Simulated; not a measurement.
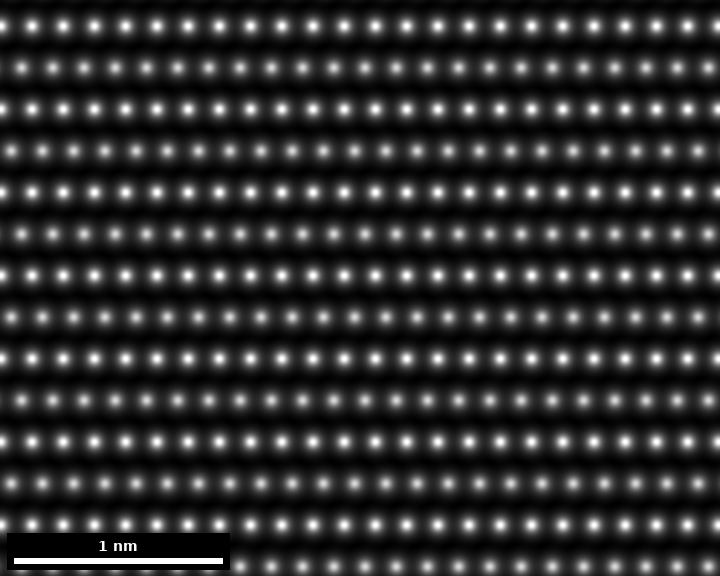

Projected-potential map of TePb (P6_3/mmc, No. 194) along [310]. Computed as the sum of neutral-atom potentials (tabulated electron scattering factors, B = 0.5 Å²) projected along the beam and smoothed by 0.25 Å; brighter is more positive. The display is stretched by a gamma of 0.7; percentages refer to the linear signal. Structure: coordinates from a relaxation with DFT PBE, scalar-relativistic, plane waves, PAW; the starting structure was generated, so it need not be a known form of this composition.

Question: Interpret the image.

Answer: The columns repeat on a rectangular net of 1.50 × 7.97 Å (plane group p2mg). The brightest columns hold 1 Pb per repeat; in falling brightness follow 1 Te (about 75 %). Brightness is counted from the darkest point of the image. The shortest distance between visible columns is 1.50 Å in projection. Along the beam the structure repeats every 12.09 Å (by the cell; the image doesn't show it).

```csv
column,atoms along the beam per repeat,peak brightness
Pb,1 Pb,100 %
Te,1 Te,75 %
```

Cost: the PBE cell relaxation behind this (4 atoms in its input) took 43 s of wall time on one thread of Arm Neoverse V2, with a peak memory of 0.45 GiB. Launch command: `dft run input.yaml --threads 1 --pin off --max-ram 2560MiB --backend cpu --events-out ev --progress --plain --runs-dir out`. The host was shared, so the time is rough. The program was a development build.
